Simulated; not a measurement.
# Single-point calculation of P

- system: P (Im-3m, 1 atom in the cell)
- method: DFT, PBE, all-electron PAW with datasets made for the crystal, scalar-relativistic, no spin polarisation

Its volume is 0.40 times that of the source entry. It belongs to a series of runs on one base structure; here: volume scaled by 0.4, crystal datasets. Figures and captions count atoms from 1; the log counts them from 0 in places.

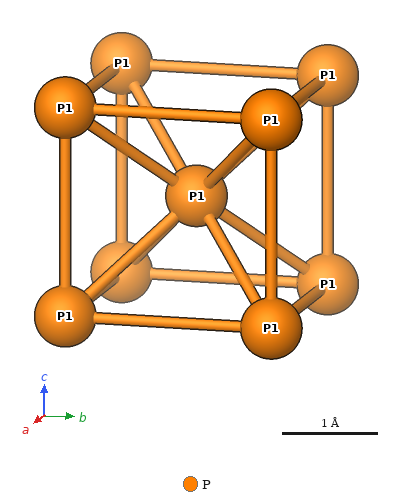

The input geometry (ball-and-stick view of the cell 2 times as large as that of the calculation, set on its symmetry axes, seen slightly off an axis; atoms are numbered from 1 in the order of the input).

## Summary

```json
{"quantity": "outcome", "value": "converged"}
{"quantity": "space group (tolerance 0.01 Å)", "value": "Im-3m (229)"}
{"quantity": "electrons in bands (core shells apart)", "value": "5"}
{"quantity": "free energy", "value": "−9301.2455 eV"}
{"quantity": "Fermi energy", "value": "35.678 eV"}
{"quantity": "pressure", "value": "582.40 GPa"}
{"quantity": "largest force (length of the vector)", "value": "under 0.001 eV/Å"}
{"quantity": "hardware", "value": "1 thread of Intel Xeon (Sapphire Rapids), 64 GiB of memory available, shared host"}
{"quantity": "wall time", "value": "3.6 s"}
{"quantity": "peak memory", "value": "0.38 GiB"}
```

Warnings of the run: some printed levels are not accurate. The cell is under a pressure of 582 GPa at this level, so it is not at its equilibrium volume.

## Input
```yaml
crystal:
  lattice:
    - [-1.1241760981, 1.1241760981, 1.1241760981]
    - [1.1241760981, -1.1241760981, 1.1241760981]
    - [1.1241760981, 1.1241760981, -1.1241760981]
  atoms:
    - { symbol: P, position: [0.0, 0.0, 0.0] }
kpoints:
  mp_grid: { grid: [17, 17, 17] }
scf:
  occupations: { method: fermi_dirac, width: 0.1 }
hamiltonian:
  xc: pbe
  pseudopotentials: { kind: all_electron, datasets: crystal }
output:
  forces: true
  stress: true
  eigenvalues: true
```

Launch command:
```bash
dft run input.yaml --threads 1 --pin off --max-ram 2048MiB --backend cpu --events-out ev --progress --plain --runs-dir out
```

## What the program printed
```
hamiltonian.pseudopotentials.datasets: crystal makes datasets for this crystal and solves the spheres of its atoms anew in each pass: cutoff 580.0 eV, the density's 2320.0 eV; recipe a421d1b6d919.33, for an error of 0.50 meV an atom under PBE, 0.5 meV for the cell; an energy difference from a run of another recipe may be off by several times the error for the cell, under r2SCAN by more, where some 0.1 meV an atom stays at smaller errors; P in spheres of 0.968 Å, 5 of its electrons in bands, 8 on its site; only band paths and densities of states list, in semicore columns, the levels of the semicore shells that are solved separately: 2s of P, 2p of P
Engine: dft, x86_64-unknown-linux-gnu
Pseudopotentials: kind: all_electron
Pseudopotential: P, paw, valence charge 13, recommended cutoff 580 eV (normal), crystal/all_electron/pbe/scalar/gaussian/P, Koelling and Harmon's equation, gaussian nucleus
Functional definition: PBE
  parameter kappa = 0.804
  parameter beta = 0.06672455060314922
  exchange = pbe_x(kappa = kappa, mu = beta*pi^2/3)
  correlation = pbe_c(beta = beta)
Crystal: 1 atoms, lattice volume = 5.683 Å³
Basis set: ecut = 580 eV, 177 PW (Γ), exchange–correlation on 32×32×32 points (8 copies of the dense FFT grid, shifted against one another)
Bands: 7, of which v1, the nominal top of the filled ones, is band 3 counted from 1 (2 counted from 0)
Symmetry: 48 space group operations
Space group: Im-3m (ITA 229), of the structure as read, at distance tolerance 1.8e-5 Å
k-points: 165 of 4913
Non-local potential: P, projectors of the file, l = 0: 1, l = 1: 1
PAW form: soft (Blöchl's): semilocal exchange-correlation on the pseudo side does not see the compensation charge
PAW one-centre angular grid: P, 110 points (default); XC on its mesh's 1875 points in the sphere
Initial density: superposition of atomic densities (neutral atoms: chi_scale 0, normalization atom)
Initial wavefunctions: pseudopotential atomic-orbital guess
Functional: x = pbe(κ = 0.804, μ = 0.2195149727645171), c = pbe(β = 0.06672455060314922)
iter 1 solved again at ethr=8.69e-4 eV; its pass at ethr=1.00e-1 eV (dr2=4.34e-2 eV) is discarded
SCF iter   1: F=—  HF=-9301.110707 eV  |F-HF|=—  |Δ(HF+E_count)|=         —  Δρ=5.51e-2  dr2=5.17e-2  ethr=8.69e-4  ⟨swp⟩=3.4  Hψ=7803  notcnv=0
preconditioner: auto → none  [metal: Δε(μ)=0.170 eV  Ē_g=27.825 eV  σ=0.100 eV  W_gap=0.40  n_scr=0 (ndim 8)  ℏωp=34.8 eV  f_vac=0.000  D(μ)=0.21/eV (n_scr^D=0)]
SCF iter   2: F=—  HF=-9301.208529 eV  |F-HF|=—  |Δ(HF+E_count)|=   9.78e-2  Δρ=2.86e-2  dr2=1.43e-2  ethr=8.69e-4  ⟨swp⟩=2.2  Hψ=2293  notcnv=0
iter 3 solved again at ethr=3.84e-6 eV; its pass at ethr=2.86e-4 eV (dr2=1.92e-4 eV) is discarded
SCF iter   3: F=—  HF=-9301.245278 eV  |F-HF|=—  |Δ(HF+E_count)|=   3.67e-2  Δρ=2.86e-3  dr2=1.89e-4  ethr=3.84e-6  ⟨swp⟩=2.1  Hψ=4778  notcnv=0
SCF iter   4: F=—  HF=-9301.245437 eV  |F-HF|=—  |Δ(HF+E_count)|=   1.59e-4  Δρ=1.11e-3  dr2=2.66e-5  ethr=3.78e-6  ⟨swp⟩=2.0  Hψ=1584  notcnv=0
SCF iter   5: F=—  HF=-9301.245474 eV  |F-HF|=—  |Δ(HF+E_count)|=   3.69e-5  Δρ=1.80e-5  dr2=6.54e-9  ethr=5.32e-7  ⟨swp⟩=2.0  Hψ=2418  notcnv=0
SCF iter   6: F=-9301.245475 eV  HF=-9301.245475 eV  |F-HF|=1.59e-9  |Δ(HF+E_count)|=   7.51e-7  Δρ=3.28e-6  dr2=1.38e-10  ethr=1.31e-10  ⟨swp⟩=3.0  Hψ=2012  notcnv=0
5 of the run's printed levels, from 65.19 eV on, may lie off, as they stand: their residual norms reach 8.4 eV (residual_norms_ev in the JSON report holds each one's)
SCF 1 converged in 6 iterations: F = -9301.245473 eV  dr2 = 1.38e-10
  Residual-converged pass: ⟨swp⟩=2.0  Hψ=1563  notcnv=0  max |occ|·‖R‖ = 3.3e-6 eV (tolerance 3.7e-6 eV)  dr2=1.38e-10  dr2_onsite=2.44e-9  max |Δocc| = 3.7e-11
  greatest PAW one-centre occupation: 0.440 electrons in one spin orbital (limit 2), on the P atom at site 0 (counted from 0), in its partial waves of l = 0
```

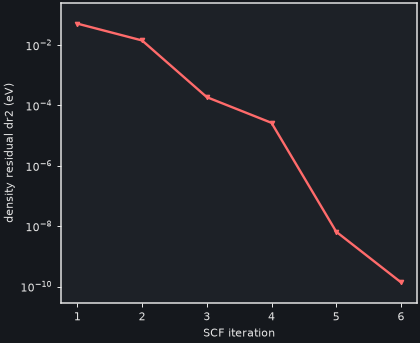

Convergence of the self-consistent field: density residual dr2 against the SCF iteration. The residual falls at every step.

```
SCF converged after 6 iterations
Free energy (F): -9301.245473 eV
Harris-Foulkes:  -9301.245473 eV  (|F-HF|=1.59e-9)
Internal energy: -9301.238026 eV  (E = F + TS)
E sigma→0 (E₀):  -9301.241750 eV
Entropy (-TS):   -0.007447 eV (-7.447 meV/atom)
Past the cutoff: the bands carry plane waves up to 1.75 times it, of which those up to 1.5 times it add -0.000039 eV an atom, each by itself; the spheres take 0.000056 eV an atom off the energy for waves past 1.75 times it
By the cutoff:   a pressure is off by up to 0.009 GPa (1.2 times the spheres' own share and the shells' term, over an atom's volume, and 0.004 GPa: a bound that held against runs at twice the plane waves)
Past the cutoffs: a stress includes 0.0088 GPa for waves and charges beyond them, in addition to the slope of what the spheres take
In the spheres:  the bands' charges fall short by 1.9e-8 e at most (sound up to 1e-3), those of shells solved beside the bands by 4.5e-9 e (sound up to 5e-4)
Fermi energy:    35.678298 eV
--- Per-component energies (eV) ---
  E_band       = 119.761351
  E_kinetic    = 108.778321
  E_local      = -658.939675  (includes V_loc(G=0)·N_el)
  E_nonlocal   = 19.330601
  E_hartree    = 360.334229
  E_xc         = -68.057784
  E_vxc        = -84.927904  (∫ρ·V_xc dr)
  E_paw        = -11312.851871  (= ΣΔE_a)
  E_vpaw       = -4204.807642  (= ΣTr[D̂ρ^β])
  E_ewald      = -1969.491367
  E_smearing   = -0.007447  (= −TS)
  E_closure    = 4219.659519  (closes the sum)
  Σ components = -9301.245473   (vs F -9301.245473, Δ=0.00e0)
  The terms above E_closure are by the made datasets' own strengths, without shells solved beside the bands.
--- Forces (eV/Å), atoms counted from 1 ---
  atom   1  P     -0.00000000    -0.00000000    -0.00000000
  max |Σ_I F_I| component: 6.57e-32 eV/Å
--- Stress (GPa, compression-positive) ---
      582.399128       0.000000      -0.000000
        0.000000     582.399128       0.000000
       -0.000000      -0.000000     582.399128
  P = ⅓ Tr σ = 582.3991 GPa (5823.991 kbar)
  It holds what live shells' own plane waves past their cutoff add
--- Band table (eV; the first three rows and the last of 165) ---
  k-point 0: bands = ["5.9667", "50.5460", "50.5460", "50.5460", "57.4043", "57.4043"]
  k-point 1: bands = ["6.1601", "49.0825", "49.8662", "50.0609", "55.8863", "56.0347"]
  k-point 2: bands = ["6.7386", "45.3653", "48.3062", "48.9795", "54.0873", "54.7110"]
  k-point 164: bands = ["28.6675", "31.1651", "31.1651", "31.3816", "33.6543", "45.0714"]
```
